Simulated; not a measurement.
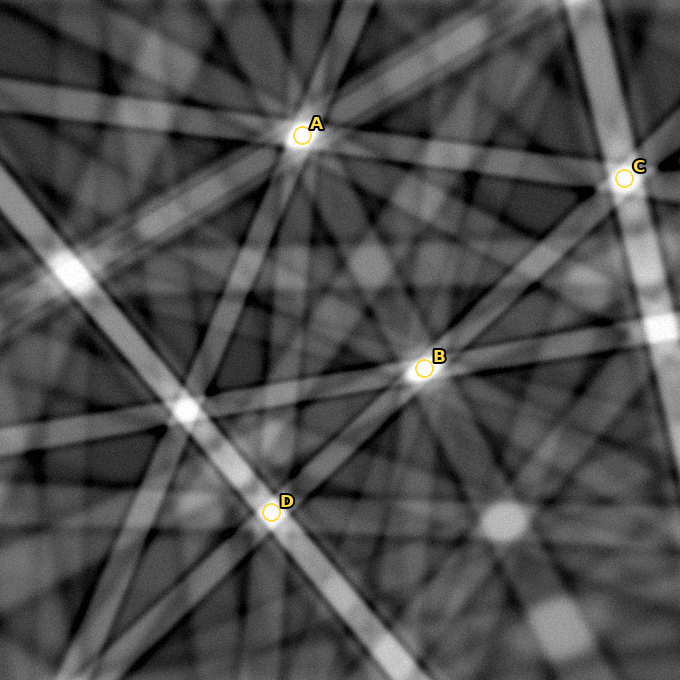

Simulated Kikuchi (electron backscatter) pattern at 15 kV: kinematic bands of width 2θ(Bragg) in gnomonic projection, seen from the camera side; the frame spans ±37° from its centre. Crystal: Rh, space group P6/mmm (No. 191), a = 4.42 Å, c = 2.71 Å (hexagonal axes). Structure: the input geometry of an electronic-structure calculation (not necessarily at equilibrium); the starting structure was generated, so it need not be a known form of this composition.

```tsv
atom	site	symmetry	x	y	z
Rh	1a	6/mmm	0.0000	0.0000	0.0000
Rh	2d	-6m2	0.3333	0.6667	0.5000
```

Pole A is [100] and pole B is [101].

Index the poles C and D.

Answer. C is [1-11], 35.3° from A and 29.5° from B. D is [212], 45.1° from A and 25.2° from B.

Which band joins A and B, and how wide is it?

Answer. It comes from the planes common to both zones. The strongest order is 0 3 0 with d = 1.275 Å, so the band is 2θ = 4.5° wide (λ = 0.0994 Å).

The run behind this (3 atoms in its input) took 2.1 s (wall time) on 2 threads (processor not recorded). The program was a development build.
